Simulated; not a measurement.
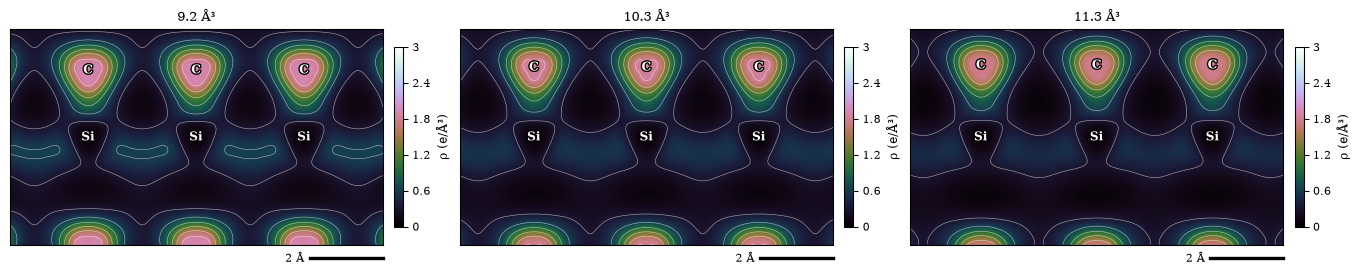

SiC. The valence charge density (pseudo) of cells scaled evenly to different volumes (given per atom above each panel), on the (010) plane of each (indices in the axes of the cell below), at one length scale and on one colour scale.

Started from the wurtzite prototype, which need not be the ambient phase.

All numbers below come from an electronic-structure code, DFT, PBE, plane waves, PAW.

The density is the valence pseudo-density of a PAW calculation; it isn't the true density close to the nuclei.

The largest cell:

```
Si C
1.0
     3.16762    0.00000    0.00000
    -1.58381    2.74324    0.00000
     0.00000    0.00000    5.19955
Si C
2 2
Cartesian
  0.0000 1.8288 5.1970
  1.5838 0.9144 2.5972
  0.0000 1.8288 1.9524
  1.5838 0.9144 4.5522
```

| volume (Å³/atom) | Si–C contact in the plane (Å) | ρ at its midpoint (e/Å³) | pressure (GPa) | gap on the mesh (eV) | 
| --- | --- | --- | --- | --- |
| 9.15 | 1.820 | 0.971 | 38.6 | 2.04 | 
| 9.73 | 1.859 | ? | ? | ? | 
| 10.34 | 1.897 | 0.869 | 3.5 | 2.28 | 
| 11.30 | 1.955 | 0.799 | −13.4 | 2.43 | 

Question: Estimate the missing row, and compare with the calculation.

Answer: Over the known rows ln ρ falls by 1.44 per Å of Si–C distance (a least-squares line), which gives 0.918 e/Å³ at 1.859 Å; the calculation gives 0.918 e/Å³. For the pressure, a straight line in volume between the neighbouring rows gives 21.5 GPa; the calculation gives 19.0, lower because pressure rises ever faster on compression. For the gap on the mesh, a straight line in volume between the neighbouring rows gives 2.16 eV; the calculation gives 2.16.

Cost: 4 timed runs behind this (PBE single point; inputs of 4 atoms) took 1.8 to 2 s of wall time each, on 2 threads of AMD EPYC 7R13 (Zen 3). Launch command: `dft run input.yaml --threads 2 --pin off --max-ram 29491MiB --backend cpu --events-out ev --progress --plain --runs-dir out`. The hosts were shared with other jobs. The program was a development build.
